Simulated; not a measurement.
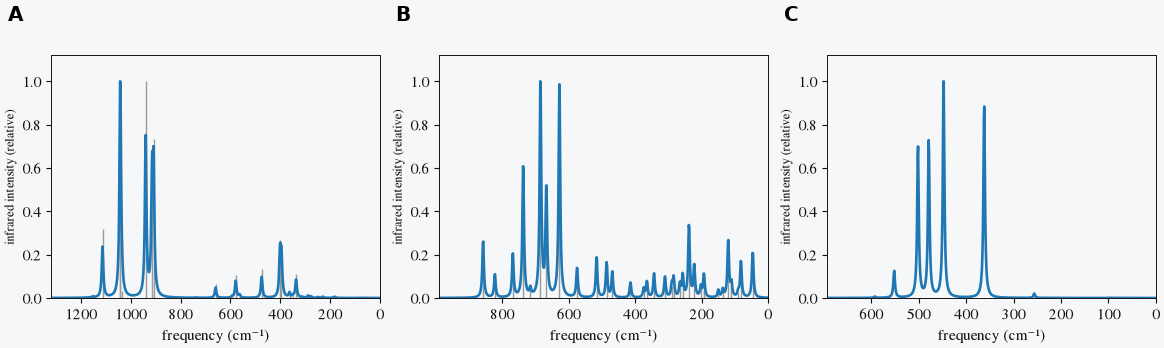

Each panel shows the infrared spectrum of the zone-centre phonons for one of these solids: AsO₂, P1 (No. 1), 16.0 Å³/atom; HfSi₃O₈, C2 (No. 5), 18.3 Å³/atom; Mg₂ZnO₃, P3m1 (No. 156), 12.3 Å³/atom.

Computed with an electronic-structure code: infrared-active and silent optical phonons at the zone centre of an insulator with atoms at rest in the given cell, intensity summed over the level, zero macroscopic field, imaginary frequencies are negative; PAW. Level: PBE, no spin polarisation.

> Which panel belongs to which solid?

A is HfSi₃O₈ (strongest line at 940.1, highest clear line at 1113.2 cm⁻¹); B is AsO₂ (strongest line at 684.9, highest clear line at 857.6 cm⁻¹); C is Mg₂ZnO₃ (strongest line at 447.3, highest clear line at 551.4 cm⁻¹).

Run times: 3 timed runs behind this (PBE phonon) needed 6.4 to 25 min of wall time each, on 1 to 4 threads of AMD EPYC 7R43 (Zen 3) or Intel Xeon 6975P-C (Granite Rapids). The hosts were shared with other jobs. The program was a development build.
